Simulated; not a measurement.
**ZrN: geometry relaxation (part 1 of 2)**

System: ZrN (Fm-3m, 2 atoms in the cell).
Method: DFT, PBE, PAW with the program's default frozen-core files, scalar-relativistic, no spin polarisation.

The structure was built on a prototype by a generator; it need not be a known phase. It belongs to a series of runs on one base structure; here: bulk cell relaxed. Figures and captions count atoms from 1; the log counts them from 0 in places.

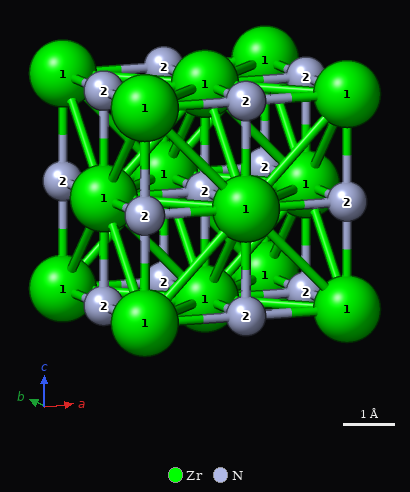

**Figure 1.** The input geometry (ball-and-stick view of the cell 4 times as large as that of the calculation, set on its symmetry axes, seen slightly off an axis; atoms are numbered from 1 in the order of the input).

Input file
```yaml
crystal:
  lattice:
    - [0.0, 2.15443469, 2.15443469]
    - [2.15443469, 0.0, 2.15443469]
    - [2.15443469, 2.15443469, 0.0]
  atoms:
    - { symbol: Zr, position: [0.0, 0.0, 0.0] }
    - { symbol: "N", position: [0.5, 0.5, 0.5] }
kpoints:
  mp_grid: { grid: [17, 17, 17] }
scf:
  occupations: { method: fermi_dirac, width: 0.05 }
hamiltonian:
  xc: pbe
  pseudopotentials: { kind: paw }
output:
  forces: true
  stress: true
  write_density: true
  write_potential: true
  elf: true
  volumetric_format: npy
relax:
  f_tol: 0.005
  max_steps: 40
  cell: {}
```

Command:
```bash
dft run input.yaml --threads 3 --pin off --max-ram 8192MiB --backend cpu --events-out ev --progress --plain --runs-dir out
```

The program's output
```
Engine: dft, x86_64-unknown-linux-gnu
Pseudopotentials: kind: paw
Pseudopotential: Zr, paw, valence charge 12, recommended cutoff 420 eV (normal), Zr.paw
Pseudopotential: N, paw, valence charge 5, recommended cutoff 420 eV (normal), N.paw
Functional definition: PBE
  parameter kappa = 0.804
  parameter beta = 0.06672455060314922
  exchange = pbe_x(kappa = kappa, mu = beta*pi^2/3)
  correlation = pbe_c(beta = beta)
Crystal: 2 atoms, lattice volume = 20.000 Å³
Basis set: ecut = 420 eV, 387 PW (Γ), exchange–correlation on 48×48×48 points (8 copies of the dense FFT grid, shifted against one another)
Bands: 13, of which v1, the nominal top of the filled ones, is band 9 counted from 1 (8 counted from 0)
Symmetry: 48 space group operations
Space group: Fm-3m (ITA 225), of the structure as read, at distance tolerance 2.7e-5 Å
k-points: 165 of 4913
Non-local potential: Zr, projectors of the file, l = 0: 3, l = 1: 2, l = 2: 2, l = 3: 2
Non-local potential: N, projectors of the file, l = 0: 2, l = 1: 2, l = 2: 1
PAW form: soft (Blöchl's): semilocal exchange-correlation on the pseudo side does not see the compensation charge
PAW one-centre angular grid: Zr, 590 points (default); XC on 64 Gauss nodes
PAW one-centre angular grid: N, 110 points (default); XC on 64 Gauss nodes
Initial density: superposition of atomic densities (neutral atoms: chi_scale 0, normalization atom), corrected by the library's trained network
Initial wavefunctions: pseudopotential atomic-orbital guess
Functional: x = pbe(κ = 0.804, μ = 0.2195149727645171), c = pbe(β = 0.06672455060314922)
SCF iter   1: F=—  HF=-4570.501294 eV  |F-HF|=—  |Δ(HF+E_count)|=         —  Δρ=4.54e-3  dr2=5.16e-3  ethr=1.77e-3  ⟨swp⟩=5.1  Hψ=11017  notcnv=0
preconditioner: auto → none  [metal: Δε(μ)=0.078 eV  Ē_g=20.090 eV  σ=0.050 eV  W_gap=0.36  n_scr=8 (ndim 8)  ℏωp=32.2 eV  f_vac=0.000  D(μ)=0.53/eV (n_scr^D=0)  sad-step TF]
SCF iter   2: F=—  HF=-4570.500458 eV  |F-HF|=—  |Δ(HF+E_count)|=   8.36e-4  Δρ=3.08e-3  dr2=2.47e-3  ethr=3.04e-5  ⟨swp⟩=1.2  Hψ=3490  notcnv=0
SCF iter   3: F=—  HF=-4570.499810 eV  |F-HF|=—  |Δ(HF+E_count)|=   6.49e-4  Δρ=6.89e-4  dr2=8.57e-5  ethr=1.46e-5  ⟨swp⟩=2.4  Hψ=2986  notcnv=0
SCF iter   4: F=—  HF=-4570.499787 eV  |F-HF|=—  |Δ(HF+E_count)|=   2.24e-5  Δρ=1.59e-4  dr2=2.02e-6  ethr=5.04e-7  ⟨swp⟩=2.1  Hψ=2549  notcnv=0
SCF iter   5: F=—  HF=-4570.499786 eV  |F-HF|=—  |Δ(HF+E_count)|=   1.29e-6  Δρ=3.33e-5  dr2=1.20e-7  ethr=1.19e-8  ⟨swp⟩=2.7  Hψ=3601  notcnv=0
SCF iter   6: F=-4570.499786 eV  HF=-4570.499786 eV  |F-HF|=4.62e-10  |Δ(HF+E_count)|=   5.17e-8  Δρ=2.81e-6  dr2=8.29e-10  ethr=5.88e-10  ⟨swp⟩=7.3  Hψ=10682  notcnv=0
SCF 1 converged in 6 iterations: F = -4570.499786 eV  dr2 = 8.29e-10
  greatest PAW one-centre occupation: 0.996 electrons in one spin orbital (limit 2), on the Zr atom at site 0 (counted from 0), in its partial waves of l = 0
relax step   1: F+E_penalty+E_count = -4570.49978589 eV  Δ(F+E_penalty+E_count) = +0.000e0 eV  max|allowed force component| = 5.062e-30 eV/Å  Δτ_max = 0.0000 Å  P = +72.528 GPa  Ω = 20.000 Å³  (6 SCF iters, dr2 threshold 1.00e-7 eV, accepted)
Crystal: 2 atoms, lattice volume = 23.070 Å³
Basis set: ecut = 420 eV, 459 PW (Γ), exchange–correlation on 48×48×48 points (8 copies of the dense FFT grid, shifted against one another)
Initial density: handed on by an earlier stage of this run
Initial wavefunctions: those handed on with the density
iter 1 solved again at ethr=1.21e-3 eV; its pass at ethr=3.10e-3 eV (dr2=2.06e-1 eV) is discarded
SCF iter   1: F=—  HF=-4571.295370 eV  |F-HF|=—  |Δ(HF+E_count)|=         —  Δρ=2.88e-2  dr2=2.06e-1  ethr=1.21e-3  ⟨swp⟩=1.0  Hψ=14149  notcnv=0
preconditioner: auto → none  [metal: Δε(μ)=0.025 eV  Ē_g=19.060 eV  σ=0.050 eV  W_gap=0.12  n_scr=8 (ndim 8)  ℏωp=29.9 eV  f_vac=0.000  D(μ)=0.61/eV (n_scr^D=0)]
SCF iter   2: F=—  HF=-4571.251466 eV  |F-HF|=—  |Δ(HF+E_count)|=   4.39e-2  Δρ=8.13e-3  dr2=1.99e-2  ethr=1.21e-3  ⟨swp⟩=2.2  Hψ=3396  notcnv=0
SCF iter   3: F=—  HF=-4571.247175 eV  |F-HF|=—  |Δ(HF+E_count)|=   4.29e-3  Δρ=1.27e-3  dr2=2.90e-4  ethr=1.17e-4  ⟨swp⟩=2.0  Hψ=3444  notcnv=0
SCF iter   4: F=—  HF=-4571.247158 eV  |F-HF|=—  |Δ(HF+E_count)|=   1.67e-5  Δρ=2.05e-4  dr2=6.41e-6  ethr=1.71e-6  ⟨swp⟩=1.9  Hψ=2721  notcnv=0
SCF iter   5: F=—  HF=-4571.247156 eV  |F-HF|=—  |Δ(HF+E_count)|=   2.53e-6  Δρ=1.61e-5  dr2=2.21e-8  ethr=3.77e-8  ⟨swp⟩=2.6  Hψ=3352  notcnv=0
SCF iter   6: F=-4571.247156 eV  HF=-4571.247156 eV  |F-HF|=2.00e-11  |Δ(HF+E_count)|=   2.80e-8  Δρ=8.03e-7  dr2=4.32e-11  ethr=1.30e-10  ⟨swp⟩=4.8  Hψ=11054  notcnv=0
SCF 2 converged in 6 iterations: F = -4571.247156 eV  dr2 = 4.32e-11
relax step   2: F+E_penalty+E_count = -4571.24715596 eV  Δ(F+E_penalty+E_count) = -7.474e-1 eV  max|allowed force component| = 2.051e-29 eV/Å  Δτ_max = 0.0000 Å  P = +12.980 GPa  Ω = 23.070 Å³  energy of the carried Pulay correction = -8.674e-3 eV  (6 SCF iters, dr2 threshold 2.00e-7 eV, accepted)
Crystal: 2 atoms, lattice volume = 23.867 Å³
iter 1 solved again at ethr=4.83e-5 eV; its pass at ethr=3.10e-3 eV (dr2=8.21e-3 eV) is discarded
SCF iter   1: F=—  HF=-4571.285888 eV  |F-HF|=—  |Δ(HF+E_count)|=         —  Δρ=5.61e-3  dr2=8.18e-3  ethr=4.83e-5  ⟨swp⟩=1.0  Hψ=13707  notcnv=0
preconditioner: auto → none  [metal: Δε(μ)=0.039 eV  Ē_g=18.894 eV  σ=0.050 eV  W_gap=0.19  n_scr=8 (ndim 8)  ℏωp=29.4 eV  f_vac=0.000  D(μ)=0.69/eV (n_scr^D=0)]
SCF iter   2: F=—  HF=-4571.284154 eV  |F-HF|=—  |Δ(HF+E_count)|=   1.73e-3  Δρ=1.51e-3  dr2=7.26e-4  ethr=4.81e-5  ⟨swp⟩=2.0  Hψ=2500  notcnv=0
SCF iter   3: F=—  HF=-4571.284003 eV  |F-HF|=—  |Δ(HF+E_count)|=   1.51e-4  Δρ=2.52e-4  dr2=1.28e-5  ethr=4.27e-6  ⟨swp⟩=2.1  Hψ=2527  notcnv=0
SCF iter   4: F=—  HF=-4571.284002 eV  |F-HF|=—  |Δ(HF+E_count)|=   1.24e-6  Δρ=3.61e-5  dr2=1.61e-7  ethr=7.51e-8  ⟨swp⟩=2.2  Hψ=2745  notcnv=0
iter 5 did not close the SCF: its close was put off for the readings that it lacked (scf_convergence_deferred on its scf_iter line)
SCF iter   5: F=-4571.284002 eV  HF=-4571.284002 eV  |F-HF|=8.81e-10  |Δ(HF+E_count)|=   6.99e-8  Δρ=2.95e-6  dr2=7.37e-10  ethr=9.47e-10  ⟨swp⟩=2.3  Hψ=3384  notcnv=0
SCF iter   6: F=-4571.284002 eV  HF=-4571.284002 eV  |F-HF|=9.09e-13  |Δ(HF+E_count)|=  9.55e-10  Δρ=1.48e-7  dr2=3.08e-12  ethr=4.34e-12  ⟨swp⟩=4.0  Hψ=10252  notcnv=0
SCF 3 converged in 6 iterations: F = -4571.284002 eV  dr2 = 3.08e-12
relax step   3: F+E_penalty+E_count = -4571.28400185 eV  Δ(F+E_penalty+E_count) = -3.685e-2 eV  max|allowed force component| = 2.761e-30 eV/Å  Δτ_max = 0.0000 Å  P = +2.929 GPa  Ω = 23.867 Å³  energy of the carried Pulay correction = -1.073e-2 eV  (6 SCF iters, dr2 threshold 2.00e-7 eV, accepted)
Crystal: 2 atoms, lattice volume = 24.110 Å³
iter 1 solved again at ethr=4.25e-6 eV; its pass at ethr=3.10e-3 eV (dr2=7.22e-4 eV) is discarded
SCF iter   1: F=—  HF=-4571.285887 eV  |F-HF|=—  |Δ(HF+E_count)|=         —  Δρ=1.59e-3  dr2=6.66e-4  ethr=4.25e-6  ⟨swp⟩=1.0  Hψ=12070  notcnv=0
preconditioner: auto → none  [metal: Δε(μ)=0.034 eV  Ē_g=18.841 eV  σ=0.050 eV  W_gap=0.16  n_scr=8 (ndim 8)  ℏωp=29.3 eV  f_vac=0.000  D(μ)=0.71/eV (n_scr^D=0)]
SCF iter   2: F=—  HF=-4571.285747 eV  |F-HF|=—  |Δ(HF+E_count)|=   1.40e-4  Δρ=4.25e-4  dr2=5.87e-5  ethr=3.92e-6  ⟨swp⟩=2.0  Hψ=2486  notcnv=0
SCF iter   3: F=—  HF=-4571.285733 eV  |F-HF|=—  |Δ(HF+E_count)|=   1.38e-5  Δρ=7.17e-5  dr2=1.05e-6  ethr=3.45e-7  ⟨swp⟩=2.1  Hψ=2524  notcnv=0
iter 4 did not close the SCF: its close was put off for the readings that it lacked (scf_convergence_deferred on its scf_iter line)
SCF iter   4: F=-4571.285733 eV  HF=-4571.285733 eV  |F-HF|=3.67e-9  |Δ(HF+E_count)|=   2.35e-8  Δρ=1.10e-5  dr2=1.52e-8  ethr=6.20e-9  ⟨swp⟩=2.0  Hψ=2566  notcnv=0
iter 5 did not close the SCF: its close was put off for the readings that it lacked (scf_convergence_deferred on its scf_iter line)
SCF iter   5: F=-4571.285733 eV  HF=-4571.285733 eV  |F-HF|=8.55e-11  |Δ(HF+E_count)|=   6.41e-9  Δρ=8.95e-7  dr2=6.51e-11  ethr=8.96e-11  ⟨swp⟩=2.4  Hψ=3392  notcnv=0
SCF iter   6: F=-4571.285733 eV  HF=-4571.285733 eV  |F-HF|=0.00e0  |Δ(HF+E_count)|=  9.28e-11  Δρ=6.50e-8  dr2=2.71e-13  ethr=1.00e-12  ⟨swp⟩=3.4  Hψ=9176  notcnv=0
SCF 4 converged in 6 iterations: F = -4571.285733 eV  dr2 = 2.71e-13
relax step   4: F+E_penalty+E_count = -4571.28573340 eV  Δ(F+E_penalty+E_count) = -1.732e-3 eV  max|allowed force component| = 3.517e-30 eV/Å  Δτ_max = 0.0000 Å  P = +0.185 GPa  Ω = 24.110 Å³  energy of the carried Pulay correction = -1.134e-2 eV  (6 SCF iters, dr2 threshold 2.00e-7 eV, accepted)
Crystal: 2 atoms, lattice volume = 24.127 Å³
iter 1 solved again at ethr=1.89e-8 eV; its pass at ethr=3.10e-3 eV (dr2=3.21e-6 eV) is discarded
SCF iter   1: F=—  HF=-4571.285704 eV  |F-HF|=—  |Δ(HF+E_count)|=         —  Δρ=1.06e-4  dr2=2.97e-6  ethr=1.89e-8  ⟨swp⟩=1.0  Hψ=11416  notcnv=0
preconditioner: auto → none  [metal: Δε(μ)=0.032 eV  Ē_g=18.840 eV  σ=0.050 eV  W_gap=0.16  n_scr=8 (ndim 8)  ℏωp=29.3 eV  f_vac=0.000  D(μ)=0.72/eV (n_scr^D=0)]
SCF iter   2: F=—  HF=-4571.285702 eV  |F-HF|=—  |Δ(HF+E_count)|=   2.58e-6  Δρ=2.85e-5  dr2=2.64e-7  ethr=1.75e-8  ⟨swp⟩=2.0  Hψ=2486  notcnv=0
iter 3 did not close the SCF: its close was put off for the readings that it lacked (scf_convergence_deferred on its scf_iter line)
SCF iter   3: F=-4571.285702 eV  HF=-4571.285702 eV  |F-HF|=1.43e-9  |Δ(HF+E_count)|=   5.43e-8  Δρ=4.78e-6  dr2=4.58e-9  ethr=1.55e-9  ⟨swp⟩=2.1  Hψ=2520  notcnv=0
iter 4 did not close the SCF: its close was put off for the readings that it lacked (scf_convergence_deferred on its scf_iter line)
SCF iter   4: F=-4571.285702 eV  HF=-4571.285702 eV  |F-HF|=1.55e-11  |Δ(HF+E_count)|=  1.36e-10  Δρ=7.37e-7  dr2=7.18e-11  ethr=2.69e-11  ⟨swp⟩=2.0  Hψ=2574  notcnv=0
iter 5 did not close the SCF: its close was put off for the readings that it lacked (scf_convergence_deferred on its scf_iter line)
SCF iter   5: F=-4571.285702 eV  HF=-4571.285702 eV  |F-HF|=0.00e0  |Δ(HF+E_count)|=  2.82e-11  Δρ=5.79e-8  dr2=2.97e-13  ethr=1.00e-12  ⟨swp⟩=1.1  Hψ=2202  notcnv=0
SCF iter   6: F=-4571.285702 eV  HF=-4571.285702 eV  |F-HF|=1.82e-12  |Δ(HF+E_count)|=    0.00e0  Δρ=6.23e-9  dr2=4.80e-15  ethr=1.00e-12  ⟨swp⟩=3.1  Hψ=7798  notcnv=0
SCF 5 converged in 6 iterations: F = -4571.285702 eV  dr2 = 4.80e-15
relax step   5: F+E_penalty+E_count = -4571.28570168 eV  Δ(F+E_penalty+E_count) = +3.172e-5 eV  max|allowed force component| = 1.998e-29 eV/Å  Δτ_max = 0.0000 Å  P = +0.003 GPa  Ω = 24.127 Å³  energy of the carried Pulay correction = -1.138e-2 eV  (6 SCF iters, accepted)
Initial wavefunctions: pseudopotential atomic-orbital guess (no wavefunctions were taken with the density)
iter 1 solved again at ethr=7.49e-7 eV; its pass at ethr=3.10e-3 eV (dr2=1.27e-4 eV) is discarded
SCF iter   1: F=—  HF=-4571.311711 eV  |F-HF|=—  |Δ(HF+E_count)|=         —  Δρ=1.53e-3  dr2=1.24e-4  ethr=7.49e-7  ⟨swp⟩=2.1  Hψ=15533  notcnv=0
preconditioner: auto → none  [metal: Δε(μ)=0.032 eV  Ē_g=18.841 eV  σ=0.050 eV  W_gap=0.16  n_scr=8 (ndim 8)  ℏωp=29.3 eV  f_vac=0.000  D(μ)=0.72/eV (n_scr^D=0)]
SCF iter   2: F=—  HF=-4571.311809 eV  |F-HF|=—  |Δ(HF+E_count)|=   9.79e-5  Δρ=6.83e-4  dr2=1.50e-5  ethr=7.29e-7  ⟨swp⟩=2.0  Hψ=2814  notcnv=0
SCF iter   3: F=—  HF=-4571.311852 eV  |F-HF|=—  |Δ(HF+E_count)|=   4.28e-5  Δρ=1.21e-4  dr2=4.87e-7  ethr=8.80e-8  ⟨swp⟩=2.0  Hψ=2887  notcnv=0
SCF iter   4: F=—  HF=-4571.311853 eV  |F-HF|=—  |Δ(HF+E_count)|=   1.41e-6  Δρ=1.04e-5  dr2=1.01e-8  ethr=2.87e-9  ⟨swp⟩=2.1  Hψ=2985  notcnv=0
SCF iter   5: F=—  HF=-4571.311853 eV  |F-HF|=—  |Δ(HF+E_count)|=   6.31e-9  Δρ=2.03e-6  dr2=4.85e-10  ethr=5.92e-11  ⟨swp⟩=2.0  Hψ=3509  notcnv=0
SCF iter   6: F=-4571.311853 eV  HF=-4571.311853 eV  |F-HF|=9.09e-13  |Δ(HF+E_count)|=  2.58e-10  Δρ=1.22e-7  dr2=1.69e-12  ethr=1.00e-12  ⟨swp⟩=4.0  Hψ=9601  notcnv=0
SCF 6 converged in 6 iterations: F = -4571.311853 eV  dr2 = 1.69e-12
relax step   6: F+E_penalty+E_count = -4571.31185318 eV  Δ(F+E_penalty+E_count) = -2.615e-2 eV  max|allowed force component| = 2.156e-29 eV/Å  Δτ_max = 0.0000 Å  P = +1.290 GPa  Ω = 24.127 Å³  stress off target by 1.29e0 GPa  SCF on the basis re-selected at this cell (its energy is not comparable with the rows above)  (6 SCF iters)
basis re-selected at this cell: Δ(F+E_penalty+E_count) = -2.615e-2 eV, ΔP = +1.287 GPa vs the last step (what re-selecting the basis moved, of the pressure what is left beyond the Pulay correction that the steps carried, after the strain that the cell walked since its last selection, with what the two solves' SCF thresholds leave and, on support functions, any second-order correction that the steps lacked; it is no measure of the basis error at this ecutwfc). This SCF's stress stands 1.29e0 GPa from its target on what of the cell is left free (relax.cell.stress_tol is 5.00e-2 GPa) and its largest allowed force component is 2.16e-29 eV/Å (relax.f_tol is 5.00e-3 eV/Å): not within both, so this SCF does not close the relaxation
Crystal: 2 atoms, lattice volume = 24.244 Å³
iter 1 solved again at ethr=9.18e-7 eV; its pass at ethr=3.10e-3 eV (dr2=1.56e-4 eV) is discarded
SCF iter   1: F=—  HF=-4571.312108 eV  |F-HF|=—  |Δ(HF+E_count)|=         —  Δρ=7.31e-4  dr2=1.44e-4  ethr=9.18e-7  ⟨swp⟩=1.1  Hψ=11675  notcnv=0
preconditioner: auto → none  [metal: Δε(μ)=0.032 eV  Ē_g=18.808 eV  σ=0.050 eV  W_gap=0.16  n_scr=8 (ndim 8)  ℏωp=29.2 eV  f_vac=0.000  D(μ)=0.72/eV (n_scr^D=0)]
SCF iter   2: F=—  HF=-4571.312076 eV  |F-HF|=—  |Δ(HF+E_count)|=   3.27e-5  Δρ=1.92e-4  dr2=1.23e-5  ethr=8.44e-7  ⟨swp⟩=2.0  Hψ=2488  notcnv=0
SCF iter   3: F=—  HF=-4571.312073 eV  |F-HF|=—  |Δ(HF+E_count)|=   2.58e-6  Δρ=3.32e-5  dr2=2.31e-7  ethr=7.21e-8  ⟨swp⟩=2.0  Hψ=2512  notcnv=0
iter 4 did not close the SCF: its close was put off for the readings that it lacked (scf_convergence_deferred on its scf_iter line)
SCF iter   4: F=-4571.312073 eV  HF=-4571.312073 eV  |F-HF|=7.21e-10  |Δ(HF+E_count)|=   6.16e-9  Δρ=4.99e-6  dr2=3.24e-9  ethr=1.36e-9  ⟨swp⟩=2.2  Hψ=3038  notcnv=0
iter 5 did not close the SCF: its close was put off for the readings that it lacked (scf_convergence_deferred on its scf_iter line)
SCF iter   5: F=-4571.312073 eV  HF=-4571.312073 eV  |F-HF|=2.00e-11  |Δ(HF+E_count)|=   1.11e-9  Δρ=4.15e-7  dr2=1.47e-11  ethr=1.91e-11  ⟨swp⟩=2.2  Hψ=3466  notcnv=0
SCF iter   6: F=-4571.312073 eV  HF=-4571.312073 eV  |F-HF|=9.09e-13  |Δ(HF+E_count)|=  2.09e-11  Δρ=3.00e-8  dr2=6.52e-14  ethr=1.00e-12  ⟨swp⟩=4.0  Hψ=8406  notcnv=0
SCF 7 converged in 6 iterations: F = -4571.312073 eV  dr2 = 6.52e-14
  greatest PAW one-centre occupation: 0.995 electrons in one spin orbital (limit 2), on the Zr atom at site 0 (counted from 0), in its partial waves of l = 0
relax step   7: F+E_penalty+E_count = -4571.31207305 eV  Δ(F+E_penalty+E_count) = -2.199e-4 eV  max|allowed force component| = 4.602e-30 eV/Å  Δτ_max = 0.0000 Å  P = +0.060 GPa  Ω = 24.244 Å³  energy of the carried Pulay correction = -2.734e-4 eV  (6 SCF iters, dr2 threshold 2.00e-7 eV, accepted)
Crystal: 2 atoms, lattice volume = 24.250 Å³
iter 1 solved again at ethr=2.12e-9 eV; its pass at ethr=3.10e-3 eV (dr2=3.60e-7 eV) is discarded
```

The run behind this (2 atoms in its input) took 7.9 s (wall time) on 3 threads of Intel Xeon 6975P-C (Granite Rapids), with a peak memory of 0.4 GiB. The host was shared, so the time is rough. The program was a development build.
